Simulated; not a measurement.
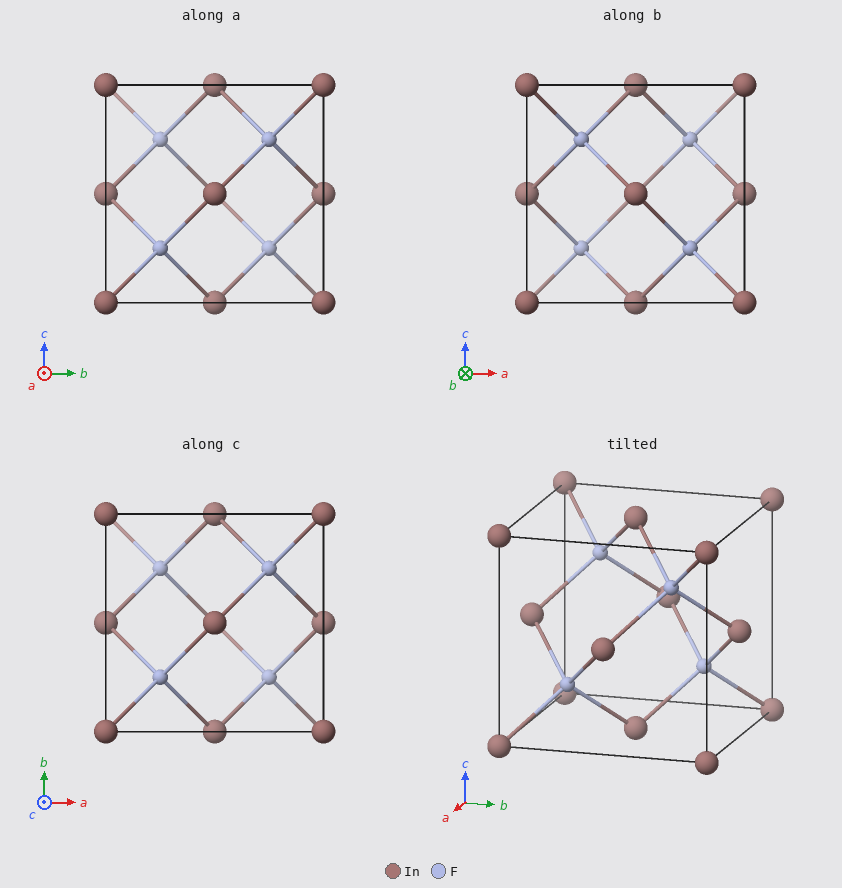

Ball-and-stick representation of a periodic structure, projected along the a axis, along the b axis, along the c axis and slightly off an axis. Thin lines show the conventional unit cell, with boundary atoms drawn in all their periodic places.

Lattice parameters: a = 6.0090 Å, b = 6.0090 Å, c = 6.0090 Å, α = 90.000°, β = 90.000°, γ = 90.000°.

> Write down what is shown as a CIF with its space group and independent sites.

```cif
data_structure
_symmetry_space_group_name_H-M 'F -4 3 m'
_symmetry_Int_Tables_number 216
_cell_length_a 6.0090
_cell_length_b 6.0090
_cell_length_c 6.0090
_cell_angle_alpha 90.000
_cell_angle_beta 90.000
_cell_angle_gamma 90.000
_cell_volume 216.97
loop_
_atom_site_label
_atom_site_type_symbol
_atom_site_symmetry_multiplicity
_atom_site_Wyckoff_symbol
_atom_site_fract_x
_atom_site_fract_y
_atom_site_fract_z
_atom_site_occupancy
In1 In 4 a 0.0000 0.0000 0.0000 1
F1 F 4 d 0.2500 0.2500 0.7500 1
```

Its origin is a structure type filled with these elements by a generator (whether the compound takes this form wasn't checked). Earlier steps of the study may have refined or changed the cell and positions. The program was used for an electronic-structure calculation on it.

The run behind this (2 atoms in its input) took 33 s of wall time on one thread (processor not recorded). The command was `dft run input.yaml --threads 1 --pin off --max-ram 2048MiB --backend cpu --events-out ev --progress --plain --runs-dir out`. The program was a development build.
